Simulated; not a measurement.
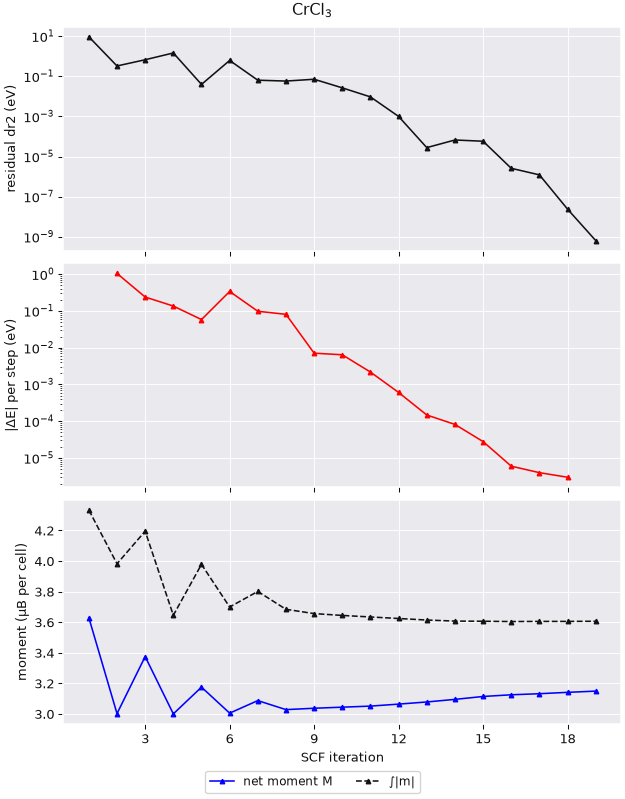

Convergence history. SCF iterations of a calculation: density residual dr2, step-to-step change of the Harris–Foulkes energy, magnetic moments. CrCl$_{3}$ (Pm-3m, 4 atoms in the cell); DFT PBE+U, scalar-relativistic, plane waves, PAW; cutoff 420 eV, 4×4×4 k-mesh, Gaussian smearing of 0.05 eV, collinear spins, U = 3.7 eV on Cr d. Energy differences below 3 × 10⁻⁶ eV aren't drawn. dr2 is the charge part; the magnetisation has a residual of its own.

The run converged; it took 19 iterations. The residual falls unevenly and jumps up by a factor of two or more 4 times on the way down. The program keeps the magnetisation out of the quasi-Newton mixer until iteration 2 and then restarts the mixer with it. The residual starts near 9 and ends near 6 × 10⁻¹⁰ eV. The net moment goes from 3.6 to 3.1 μB per cell. ∫|m| ends at 3.6 μB.

Run time: the PBE+U single point behind this (4 atoms in its input) took 3.8 s of wall time on 2 threads of Arm Neoverse V2, with a peak memory of 0.39 GiB. The host was shared, and the program was a development build.
